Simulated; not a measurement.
Given this structure:

```yaml
crystal:
  lattice:
    - [3.91306, 0.00000, 0.00000]
    - [0.00000, 3.91306, 0.00000]
    - [0.00000, 0.00000, 3.91306]
  atoms:
    - { symbol: Tl, position: [0.00000, 0.00000, 0.00000] }
    - { symbol: Br, position: [0.50000, 0.50000, 0.50000] }
```

What does this file describe?

The solid is TlBr. It is primitive cubic, space group Pm-3m (No. 221). Structure type: caesium chloride (CsCl, B2) type. Content of the cell: 1 Tl, 1 Br (Z = 1). Neighbours within bonding distance: Tl 8 and Br 8.

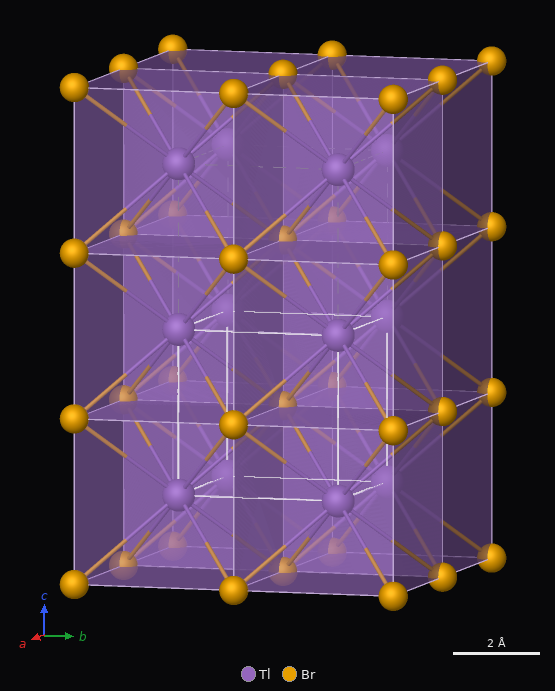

Polyhedral representation of a periodic structure, projected slightly off an axis. A 1×1×2 array of cells is drawn; the conventional unit cell has the solid edges. A few atoms beyond the faces are included.

The cell started as a structure type known for this compound. The cell was then set to another volume. A calculation with the program used it as input.

Time and hardware: the PBEsol single point behind this (2 atoms in its input) needed 0.58 s (wall time) on 8 threads of Intel Xeon Platinum 8259CL (Skylake/Cascade Lake), with a peak memory of 0.41 GiB. The host was shared with other jobs. The program was a development build.
